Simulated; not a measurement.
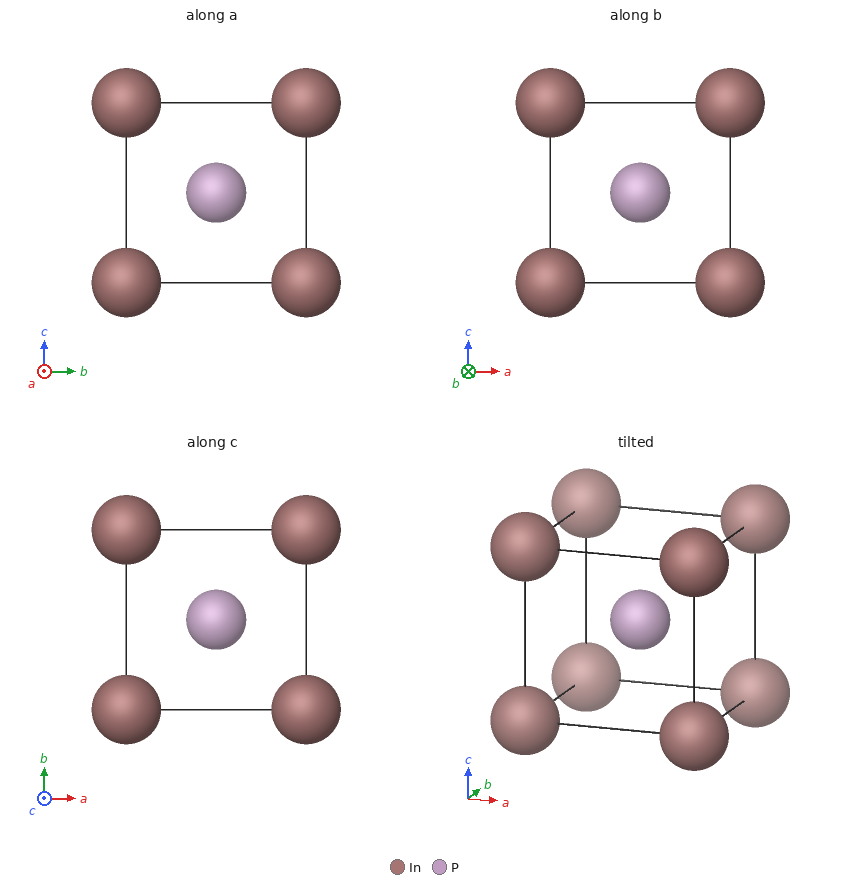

A spheres-only rendering, viewed along the a axis, along the b axis, along the c axis and slightly off an axis. The box is the conventional unit cell; atoms on or close to its faces, edges and corners are drawn wherever they repeat.

Lattice parameters: a = 3.413 Å, b = 3.413 Å, c = 3.413 Å, α = 90.00°, β = 90.00°, γ = 90.00°. Put a along x and b in the xy plane.

> Write down what is shown as a POSCAR file.

```
In P
1.0
     3.413    0.000    0.000
     0.000    3.413    0.000
     0.000    0.000    3.413
In P
1 1
Direct
  0.0000 0.0000 0.0000
  0.5000 0.5000 0.5000
```

The structure comes from a structure type filled with these elements by a generator (whether the compound takes this form wasn't checked). A relaxation with the program, DFT, r2SCAN, plane waves, PAW gave the geometry drawn.

The r2SCAN relaxation behind this (2 atoms in its input) needed 8.1 s of wall time on 2 threads of Arm Neoverse V1, with a peak memory of 0.39 GiB. The host was shared with other jobs. The program was a development build.
